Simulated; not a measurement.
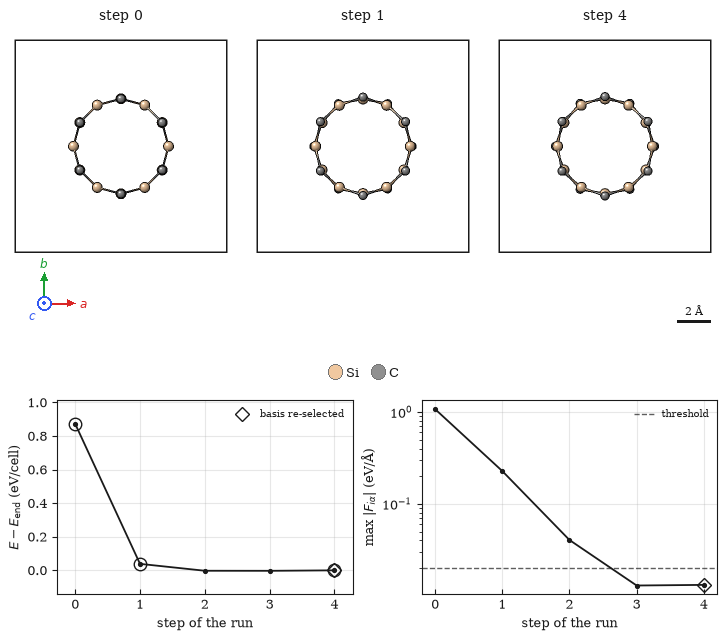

Frames of a relaxation of a wire of composition SiC, marked on the history of the run. The picture is a ball-and-stick view of the cell of the calculation, with the vacuum cut short, seen along the c axis.

Case: (6,0) tube.

Method: DFT PBE, scalar-relativistic, plane waves, PAW. Settings: plane-wave cutoff 420 eV; k-point mesh 1 × 1 × 9; occupations gaussian; smearing width 0.05 eV; no spin polarisation; cell relaxed at fixed a, b, alpha, beta, gamma; force threshold 0.02 eV/Å; at most 45 steps.

**What happens along the run?**

The largest moves relative to the centre of the atoms, 0.13 Å, are those of C atoms. By element the largest moves are C 0.13 Å, Si 0.01 Å. Along the periodic axis the drawn cell goes c 5.363 → 5.322 Å (−0.8 %). Some distances before and after: C–Si 1.773 → 1.798 Å. Among the angles between lasting bonds that change: C–Si–C 113.0° → 118.4°, Si–C–Si 113.0° → 110.1°, Si–C–Si 120.3° → 117.6°. The energy falls by 0.873 eV per cell of the calculation in 3 accepted moves (4 points after the start). The largest force component goes from 1.1 to 0.013 eV/Å. At 1 point the geometry stayed and the basis and grid were re-selected for the new cell (energy shift of 2.8 meV per cell of the calculation at most each time). Cost: 71 s on 4 threads of Arm Neoverse V2, with other jobs on the host, peak memory 1.9 GiB. Energy changes below include the shifts from bases selected anew. From step 0 to 1: C atoms move most (0.10 Å), energy −0.834 eV per cell of the calculation. From step 1 to 4: C atoms move most (0.03 Å), energy −38.6 meV per cell of the calculation.

```
step  E − E(0), meV/atom  largest force component, eV/Å                      note
   0                0.00                         1.0776                          
   1              -34.76                         0.2280                          
   2              -36.47                         0.0404                          
   3              -36.48                         0.0129                          
   4              -36.37                         0.0131  same geometry, new basis
```
